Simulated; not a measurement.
System: AgBr, space group Immm (No. 71), 2 atoms in the cell, rocksalt type, shear (xy) strain −1.2%.

```cif
data_structure
_symmetry_space_group_name_H-M 'Immm'
_symmetry_Int_Tables_number 71
_cell_length_a 4.0668
_cell_length_b 4.1151
_cell_length_c 5.7855
_cell_angle_alpha 90.000
_cell_angle_beta 90.000
_cell_angle_gamma 90.000
_cell_volume 96.82
loop_
_atom_site_label
_atom_site_type_symbol
_atom_site_symmetry_multiplicity
_atom_site_Wyckoff_symbol
_atom_site_fract_x
_atom_site_fract_y
_atom_site_fract_z
_atom_site_occupancy
Ag1 Ag 2 a 0.00000 0.00000 0.00000 1
Br1 Br 2 c 0.00000 0.00000 0.50000 1
```

Level of theory: DFT, HSE06, plane waves, PAW, no spin polarisation, 6×6×6 k mesh, 420 eV cutoff.

What does the calculation give for the electronic structure?

There is a gap; over the k points computed it is 2.02 eV (indirect; the smallest direct gap is 3.74 eV). The upper group of valence states starts about 5.3 eV under the valence-band top, with a gap beneath it; it holds about 16 electrons a cell. Within the window shown, the tallest peak of the filled states lies 3.0 eV under the valence-band top, at about 8.4 states per eV and cell.

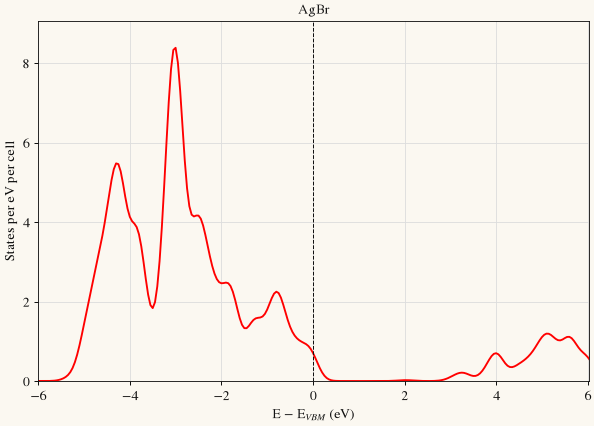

Density of states. Energies are counted from the top of the valence band. The curve is built from the levels of the k mesh with Gaussians 0.4 eV wide, which also blur the band edges.

Time and hardware: the HSE06 single point behind this (2 atoms in its input) took 33 s (wall time) on 4 threads (processor not recorded). The program was a development build.
